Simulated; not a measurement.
```cif
data_structure
_symmetry_space_group_name_H-M 'P 1'
_symmetry_Int_Tables_number 1
_cell_length_a 3.9253
_cell_length_b 3.9253
_cell_length_c 2.8284
_cell_angle_alpha 68.882
_cell_angle_beta 68.882
_cell_angle_gamma 77.223
_cell_volume 37.71
loop_
_atom_site_label
_atom_site_type_symbol
_atom_site_fract_x
_atom_site_fract_y
_atom_site_fract_z
_atom_site_occupancy
Co1 Co 0.25000 0.25000 0.75000 1
Co2 Co 0.75000 0.75000 0.25000 1
O1 O 0.83333 0.16667 0.50000 1
O2 O 0.33333 0.66667 0.00000 1
```

Space group P-6m2; a generated structure, not necessarily the stable one; spin-polarised.

Computed with Kohn-Sham DFT of a periodic cell, PBE, built-in PAW.

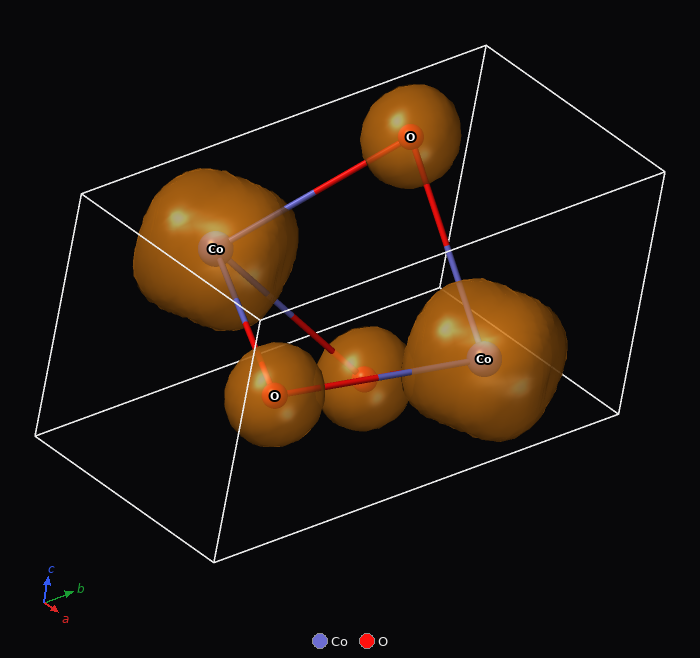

CoO. Isosurface of the spin density (up minus down) at +0.3 e/Å³ (orange), seen slightly off an axis. Sticks mark near contacts.

The density is the valence pseudo-density of a PAW calculation; it isn't the true density close to the nuclei.

Which atoms carry the moments, and with what signs?

Answer. The largest spin moments sit on Co: +2.5 μB (×2) in one cell of 4 atoms, with smaller moments on other sites: O (up to +0.42 μB): parallel main moments (a ferromagnetic arrangement) in this solution. The cell of the calculation (4 atoms) carries 6.0 μB of net spin moment.

Time and hardware: the PBE single point behind this (4 atoms in its input) took 25 s of wall time on 2 threads of Arm Neoverse V2, with a peak memory of 0.47 GiB. Launch command: `dft run input.yaml --threads 2 --pin off --max-ram 5632MiB --backend cpu --events-out ev --progress --plain --runs-dir out`. The host was shared, so the time is rough. The program was a development build.
